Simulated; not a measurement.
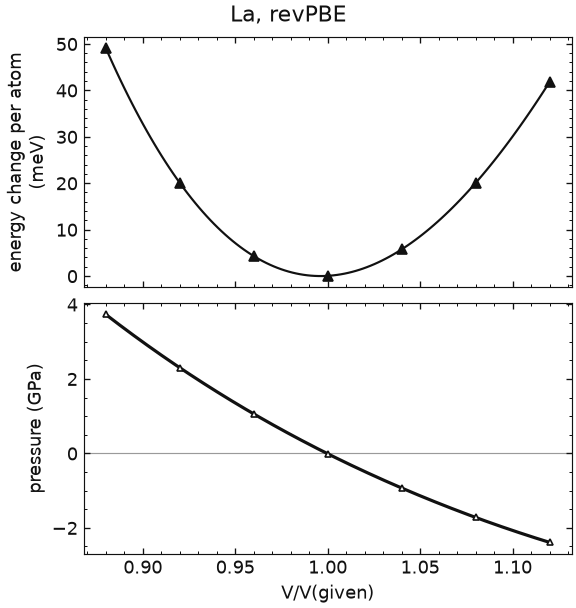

Plotted: energy change per atom and pressure against V/V(given) for La, space group Im-3m (No. 229).

Structure:
```cif
data_structure
_symmetry_space_group_name_H-M 'P 1'
_symmetry_Int_Tables_number 1
_cell_length_a 3.7120
_cell_length_b 3.7120
_cell_length_c 3.7120
_cell_angle_alpha 109.471
_cell_angle_beta 109.471
_cell_angle_gamma 109.471
_cell_volume 39.37
loop_
_atom_site_label
_atom_site_type_symbol
_atom_site_fract_x
_atom_site_fract_y
_atom_site_fract_z
_atom_site_occupancy
La1 La 0.00000 0.00000 0.00000 1
```

How it was computed, with an electronic-structure code: plane-wave DFT, scalar-relativistic PAW made under PBE with cores redone for the functional, no dispersion; the given relaxed cell is scaled uniformly, energy at zero smearing counts from the unscaled cell, pressure at the given Fermi-Dirac smearing is positive in compression. Level: revPBE, no spin polarisation.

- wave cutoff: 420 eV
- smearing width: 0.1 eV
- k mesh: 12×12×12

V(given) is 39.37 Å³/atom.

How stiff is the solid, and where is its volume at rest?

Answer. A third-order Birch–Murnaghan fit gives V0 = 39.22 Å³/atom, B0 = 25.5 GPa.

How does the pressure vary with V/V(given)?

Answer. It falls from 3.73 GPa at V/V(given) 0.88 to −2.39 GPa at 1.12, and changes sign near 1.00.

Time and hardware: 7 timed runs behind this (revPBE equation of state) took 0.68 to 1.1 s of wall time each (median 0.84 s), on 2 threads (processor not recorded). The program was a development build.
